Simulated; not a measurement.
The calculation's input:

```
crystal:
  lattice:
    - [-2.47041251, 2.47041251, 3.0710411016]
    - [2.47041251, -2.47041251, 3.0710411016]
    - [2.47041251, 2.47041251, -3.0710411016]
  atoms:
    - { symbol: Sm, position: [0.5, 0.0, 0.5] }
    - { symbol: Sm, position: [0.0, 0.5, 0.5] }
    - { symbol: C, position: [0.7784698347, 0.7784698347, 0.0] }
    - { symbol: C, position: [0.2215301653, 0.2215301653, 0.0] }
    - { symbol: C, position: [0.0, 0.0, 0.0] }
basis:
  ecutwfc: 690
kpoints:
  mp_grid: { grid: [10, 10, 10] }
hamiltonian:
  xc: pbe
  pseudopotentials:
    kind: paw
    paw: { Sm: "pseudopotentials/pbe/nc/lanthanide_3plus/Sm.nc.paw" }
scf:
  occupations: { method: gaussian, width: 0.1 }
  n_extra_bands: 12
output:
  forces: true
  stress: true
  eigenvalues: true
  populations: true
  dos: { projected: true, de: 0.02, nscf_kmesh: { grid: [12, 12, 12] } }
  bader: false
  write_density: true
  write_potential: true
  elf: true
  volumetric_format: npy
```

Command:

```sh
dft run input.yaml --threads 1 --pin off --max-ram 2560MiB --backend cpu --events-out ev --progress --plain --runs-dir out
```

Below, planes, directions and counts refer to the conventional cell (a = 4.94 Å, b = 4.94 Å, c = 6.14 Å, α = 90.00°, β = 90.00°, γ = 90.00°).

Space group I4/mmm; a structure generated by program, which may or may not match a known phase; computed without spin polarisation; no Hubbard U on the f states and no spin–orbit coupling.

Level of theory: DFT PBE, scalar-relativistic, plane waves, PAW; 4f electrons in the core of a trivalent norm-conserving potential.

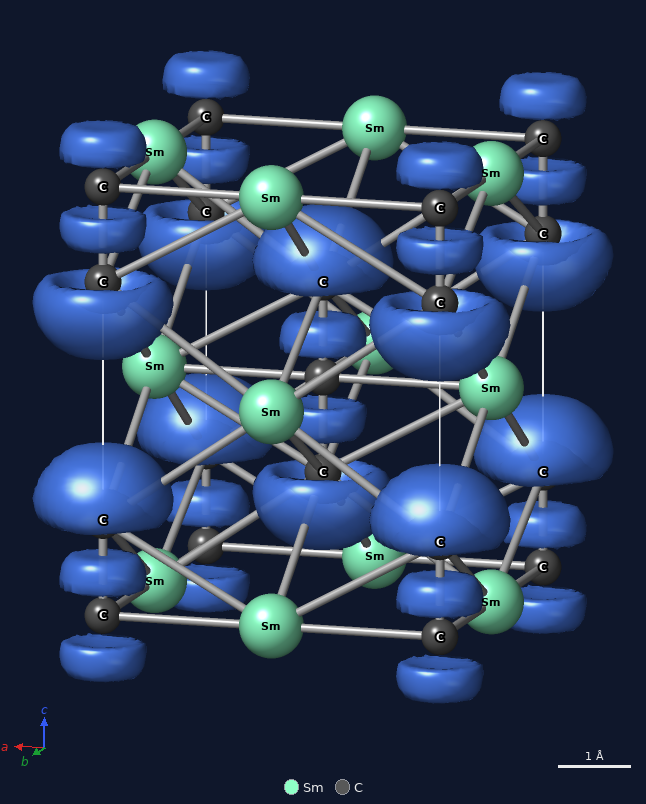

Sm2C3. Isosurface of the electron localisation function at 0.75 (blue), seen at an oblique angle. Only the valence region is drawn (cores and ρ < 0.01 e/Å³ removed). Sticks mark near contacts.

In a pseudopotential calculation such maps are meaningful between the atoms, not at the nuclei.

### Where are the electrons localised?

The surface consists of four regions between bonded C–C atoms and four regions wrapped around C (the valence shell of each), counted in one cell of 10 atoms. Regions shared between cells count once. Along the contacts the grid gives the following. C–C (1.36 Å): the ELF peaks at about 0.85 between the atoms. Sm–C (2.47 Å): the ELF peaks at about 0.70 in the valence shell of C, 0.7 Å from its nucleus, and drops to about 0.15 between the two atoms; no shared electron pair shows on this line.

Cost: the PBE single point behind this (5 atoms in its input) took 2 min on one thread of Intel Xeon at 2.5 GHz (Skylake/Cascade Lake), with a peak memory of 0.72 GiB. The host was shared with other jobs. The program was a development build.
